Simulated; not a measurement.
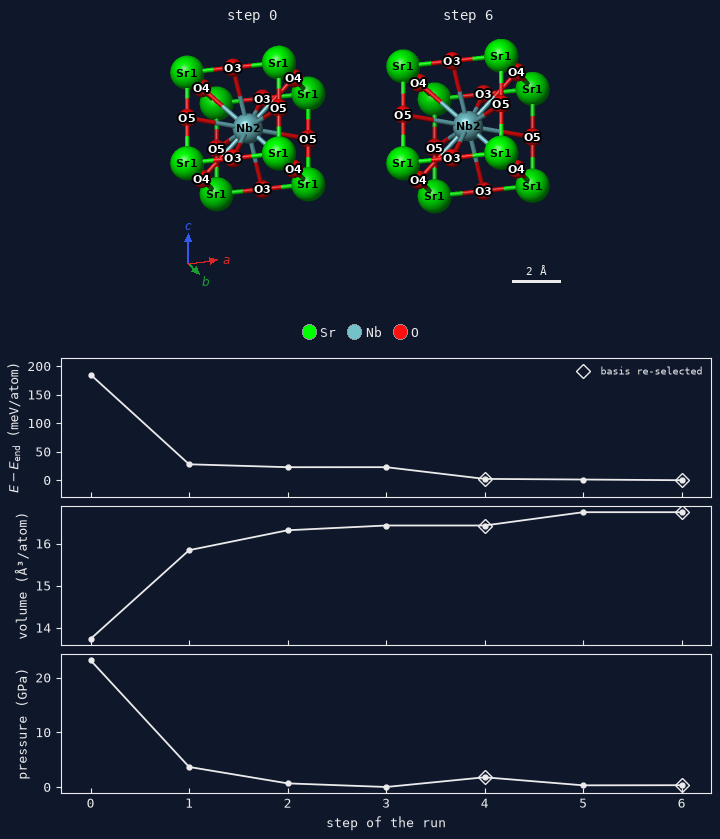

First and last geometry of a relaxation of solid SrNbO$_{3}$ (a generated structure, set up in Pm-3m) (coarse preliminary run), with the history of the run. A ball-and-stick model of the cell of the calculation, seen from a free direction.

Method: DFT PBE, scalar-relativistic, plane waves, PAW.

Input file:
```yaml
crystal:
  lattice:
    - [4.09521573, 0.0, 0.0]
    - [0.0, 4.09521573, 0.0]
    - [0.0, 0.0, 4.09521573]
  atoms:
    - { symbol: Sr, position: [0.0, 0.0, 0.0] }
    - { symbol: Nb, position: [0.5, 0.5, 0.5] }
    - { symbol: O, position: [0.5, 0.0, 0.0] }
    - { symbol: O, position: [0.0, 0.5, 0.0] }
    - { symbol: O, position: [0.0, 0.0, 0.5] }
basis:
  ecutwfc: 420
kpoints:
  mp_grid: { grid: [4, 4, 4] }
hamiltonian:
  xc: pbe
scf:
  occupations: { method: gaussian, width: 0.1 }
  lower_state_search: "off"
output:
  forces: true
  stress: true
  eigenvalues: true
  populations: true
magnetization:
  spin_polarized: true
relax:
  adjacent_minimum: "off"
  f_tol: 0.04
  max_steps: 70
  cell: { stress_tol: 0.4 }
```

Run as
```bash
dft run input.yaml --threads 1 --pin off --max-ram 2560MiB --backend cpu --events-out ev --progress --plain --runs-dir out
```

> Did the run converge, and what did it change?

It converged. Over 4 accepted moves (6 points after the start) the energy falls by 185 meV per atom. All forces vanish by symmetry, so only the cell relaxes. The pressure goes from 23.16 to 0.35 GPa. The SCF was repeated twice at an unchanged geometry on a basis and grid sized afresh for the cell, which shifted the energy by 20.6 meV per atom at most. The atoms keep their places relative to the cell (all moves are under 0.005 Å). The volume changes by +21.9 %, with a = b = c 4.095 → 4.375 Å (+6.8 %). Some distances before and after: Sr1–Nb2 3.547 → 3.789 Å, Nb2–O3 2.896 → 3.094 Å, Sr1–O3 2.048 → 2.187 Å. The space group stays Pm-3m (No. 221). Cost: 27 s on 1 thread of Intel(R) Xeon(R) Processor @ 2.70GHz, with other jobs on the host, peak memory 0.38 GiB.

Limits of the set-up: the k-point mesh may be coarse for a cell with partly filled bands.
